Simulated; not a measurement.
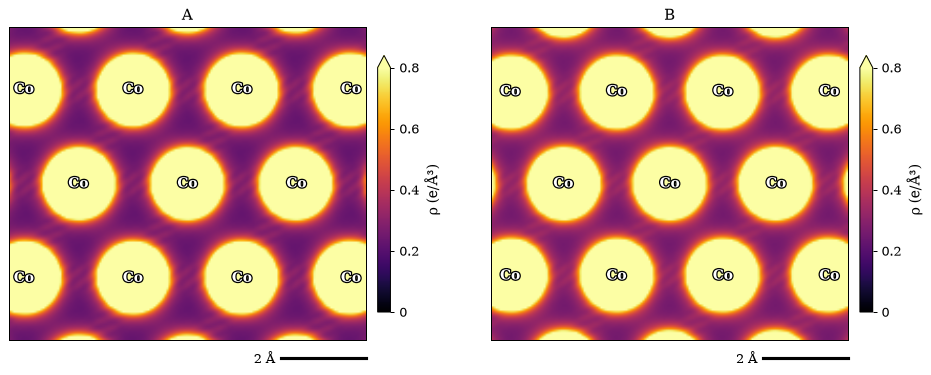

Co. The valence charge density (pseudo) of two cells that differ in size, on the (010) plane of each (indices in the axes of the calculation cell), at one length scale and on one colour scale: A has 12.1 Å³ an atom and B 11.2.

Theory: DFT, BLYP, plane waves (420 eV) with PAW, scalar-relativistic.

The density is the valence pseudo-density of a PAW calculation; it isn't the true density close to the nuclei.

The larger cell:

```cif
data_structure
_symmetry_space_group_name_H-M 'P 1'
_symmetry_Int_Tables_number 1
_cell_length_a 2.5767
_cell_length_b 2.5767
_cell_length_c 2.5767
_cell_angle_alpha 60.000
_cell_angle_beta 60.000
_cell_angle_gamma 60.000
_cell_volume 12.10
loop_
_atom_site_label
_atom_site_type_symbol
_atom_site_fract_x
_atom_site_fract_y
_atom_site_fract_z
_atom_site_occupancy
Co1 Co 0.00000 0.00000 0.00000 1
```

The smaller cell: a = 2.514 Å, b = 2.514 Å, c = 2.514 Å, α = 60.00°, β = 60.00°, γ = 60.00°.

What does the compression do to the bonding and the properties?

From the larger cell to the smaller, the shortest Co–Co contact goes from 2.58 to 2.51 Å, and the density at its midpoint from 0.29 to 0.32 e/Å³; the pressure goes from −19 to −8 GPa.

Of two timed runs behind this (BLYP equation of state), the shorter needed 2.2 s of wall time and the longer 2.4 s, on 2 threads (processor not recorded). The program was a development build.
